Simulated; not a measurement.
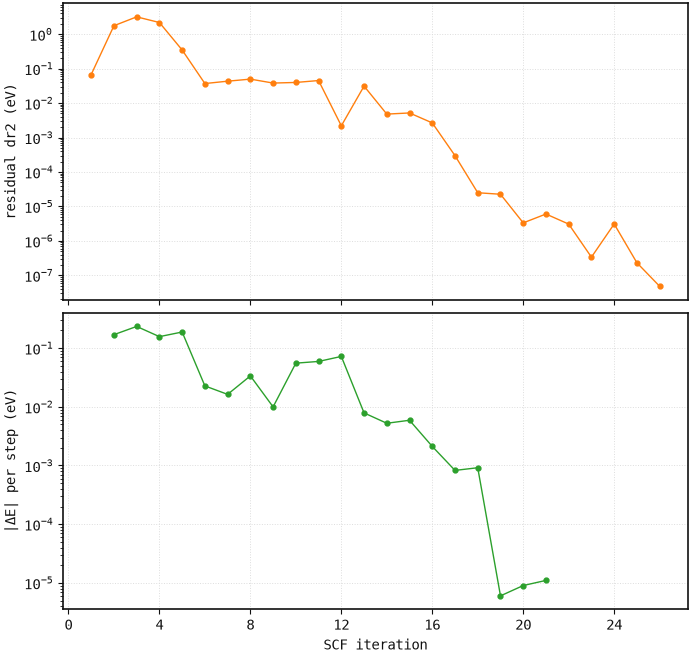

Convergence history. SCF iterations of a calculation: density residual dr2, step-to-step change of the Harris–Foulkes energy. The run: GdSi (Cmcm, 4 atoms in the cell), by DFT PBE, scalar-relativistic, plane waves, PAW; cutoff 420 eV, 10×10×8 k-mesh, Gaussian smearing of 0.05 eV, no spin polarisation. Energy differences below 3 × 10⁻⁶ eV aren't drawn. The starting density is a sum of atomic densities corrected by a trained network.

The run converged; it took 26 iterations. The residual falls unevenly and jumps up by a factor of two or more 3 times on the way down, most sharply at step 2 (by a factor of about 25). From the first spectrum the program read the system as a metal and chose the Kerker preconditioner. The residual starts near 0.07 and ends near 5 × 10⁻⁸ eV.

A run of the PBE single point behind this (4 atoms in its input) took 25 s (wall time) on 2 threads of Arm Neoverse V2, with a peak memory of 0.62 GiB. The host was shared, and the program was a development build.
